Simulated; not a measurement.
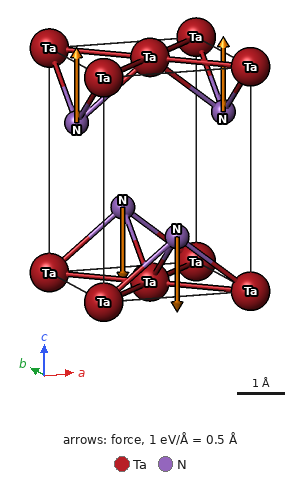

Starting geometry of a crystal of TaN (a generated structure, set up in P4/nmm) with the computed forces as orange arrows. Style: ball-and-stick. Shown: the cell of the calculation, slightly off an axis.

The run lets cell and atoms move.

Method: Kohn-Sham DFT of a periodic cell, LDA, built-in PAW.

The input:
```yaml
crystal:
  lattice:
    - [3.39912194, 0.0, 0.0]
    - [0.0, 3.39912194, 0.0]
    - [0.0, 0.0, 4.97696369]
  atoms:
    - { symbol: Ta, position: [0.0, 0.0, 0.0] }
    - { symbol: Ta, position: [0.5, 0.5, 0.0] }
    - { symbol: "N", position: [0.5, 0.0, 0.267] }
    - { symbol: "N", position: [0.0, 0.5, 0.733] }
hamiltonian:
  xc: lda
  pseudopotentials: { kind: paw }
kpoints:
  mp_grid: { grid: [8, 8, 6] }
scf:
  occupations: { method: fermi_dirac, width: 0.05 }
output:
  forces: true
  stress: true
  eigenvalues: true
relax:
  f_tol: 0.01
  max_steps: 40
  cell: { stress_tol: 0.05 }
```

Command:
```bash
dft run input.yaml --threads 2 --pin off --max-ram 5632MiB --backend cpu --events-out ev --progress --plain --runs-dir out
```

Q: Is this structure relaxed? If not, where do the atoms go?

A: It isn't relaxed: the largest force vector, on N atoms, is 3.38 eV/Å. The atoms end up moving mostly along the starting forces (cosine between the two patterns 1.00). The largest moves relative to the cell, 0.80 Å, are those of N atoms. Ta stays in place. The volume changes by −11.2 %, with a = b 3.399 → 4.136 Å (+21.7 %), c 4.977 → 2.985 Å (−40.0 %). Near-neighbour distances that change, for instance: Ta–Ta 4.977 → 2.985 Å, Ta–Ta 3.399 → 4.136 Å, Ta–Ta 2.404 → 2.924 Å, N–Ta 2.157 → 2.068 Å. Bond angles that change, for instance: Ta–N–Ta 104.0° → 180.0°, Ta–N–Ta 67.7° → 90.0°. The space group (tolerance 0.01 Å) goes from P4/nmm (No. 129) to P4/mmm (No. 123). Over 18 accepted moves (21 points after the start) the energy falls by 6.830 eV per cell of the calculation. The largest force component goes from 3.4 to under 0.0001 eV/Å. The pressure goes from 25.75 to 0.00 GPa. The SCF was repeated 3 times at an unchanged geometry on a basis and grid sized afresh for the cell, which shifted the energy by 0.271 eV per cell of the calculation at most. The run took 54 s on 2 threads of Arm Neoverse V1 (shared host), peak memory 0.36 GiB.
